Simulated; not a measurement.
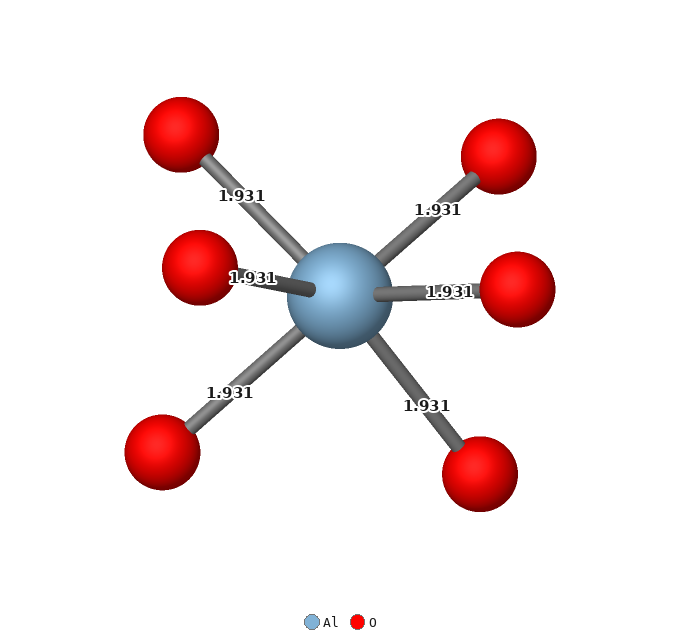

The surroundings of site Al1 (at 0.333, 0.667, 0.500) in Al$_{2}$O$_{3}$ (P6/mmm), with bond lengths in Å.

Origin of the cell: coordinates from a relaxation with the program, DFT PBE, scalar-relativistic, plane waves, PAW; the starting structure was generated, so it need not be a known form of this composition.

```yaml
crystal:
  lattice:
    - [5.05684, 0.00000, 0.00000]
    - [-2.52842, 4.37935, 0.00000]
    - [0.00000, 0.00000, 2.52850]
  atoms:
    - { symbol: Al, position: [0.33333, 0.66667, 0.50000] }
    - { symbol: Al, position: [0.66667, 0.33333, 0.50000] }
    - { symbol: O, position: [0.50000, 0.50000, 0.00000] }
    - { symbol: O, position: [0.00000, 0.50000, 0.00000] }
    - { symbol: O, position: [0.50000, 0.00000, 0.00000] }
```

Bond valence s = exp((R0 − d)/b), R0 fitted to published crystal structures with b = 0.37 Å; R0 in Å: Al3+–O 1.637.

> Calculate the bond-valence sum of Al1 from the bonds drawn.

6 × 0.452 = 2.71 v.u., against a formal valence of 3: underbonded (bonds long for this ion) by 0.29.

> And over the whole structure?

```json
{"site": "Al1", "x, y, z": "0.333, 0.667, 0.500", "formal valence": "+3", "bond-valence sum": "2.74", "difference": "-0.26"}
{"site": "O1", "x, y, z": "0.500, 0.500, 0.000", "formal valence": "−2", "bond-valence sum": "1.82", "difference": "-0.18"}
```

These sums include all anions within 5 Å. The global instability index (root mean square of the differences over all atoms) is 0.22 v.u.: above 0.2, which by the usual rule of thumb marks a strained structure, or a parameter that doesn't suit the bond. Cells relaxed with PBE tend to have slightly long bonds, which would lower such sums; a cell held at other lengths needn't follow.

Run time: the PBE cell relaxation behind this (5 atoms in its input) took 18 s on one thread of AMD EPYC 7R43 (Zen 3), with a peak memory of 0.38 GiB. The command was `dft run input.yaml --threads 1 --pin off --max-ram 2048MiB --backend cpu --events-out ev --progress --plain --runs-dir out`. The host was shared, so the time is rough. The program was a development build.
